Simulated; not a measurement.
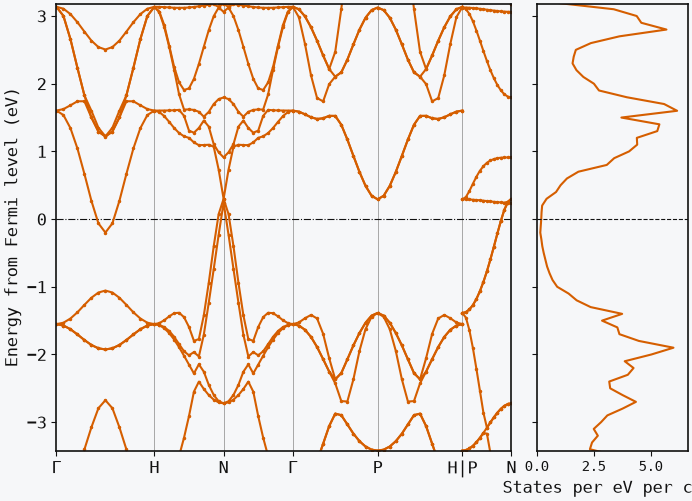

Band structure and density of states. Energies are counted from the Fermi level.

Q: Which system does the plot belong to?
A. Yb, space group P6_3/mmc (No. 194), 4 atoms in the cell, dhcp type; r2SCAN, no spin polarisation
B. Zr, space group Fm-3m (No. 225), 1 atom in the cell, fcc type; r2SCAN
C. Cr, space group Im-3m (No. 229), 2 atoms in the cell, bcc type; r2SCAN
D. Gd, space group P6_3/mmc (No. 194), 2 atoms in the cell, hcp type; PBE+SOC

A: C. A metal: 3 bands cross the Fermi level along this path. The last band that the electron count would fill rises to 0.30 eV above the Fermi level at N, leaving holes there, and the next band dips to 0.20 eV below it between Γ and H, holding electrons: an overlap of 0.50 eV. Bands cross the Fermi level on Γ–H, H–N, N–Γ and P–N, and not on Γ–P and P–H. A body-centred cubic lattice: the path Γ–H–N–Γ–P–H|P–N runs through the special points of its Brillouin zone.

DFT r2SCAN, scalar-relativistic, plane waves, PAW, spin-polarised, 20×20×10 k mesh, Gaussian smearing of 0.05 eV.

Timing: 4 timed runs behind this took 8.7 s to 5.4 min of wall time each, on 2 to 4 threads (processor not recorded). The program was a development build.
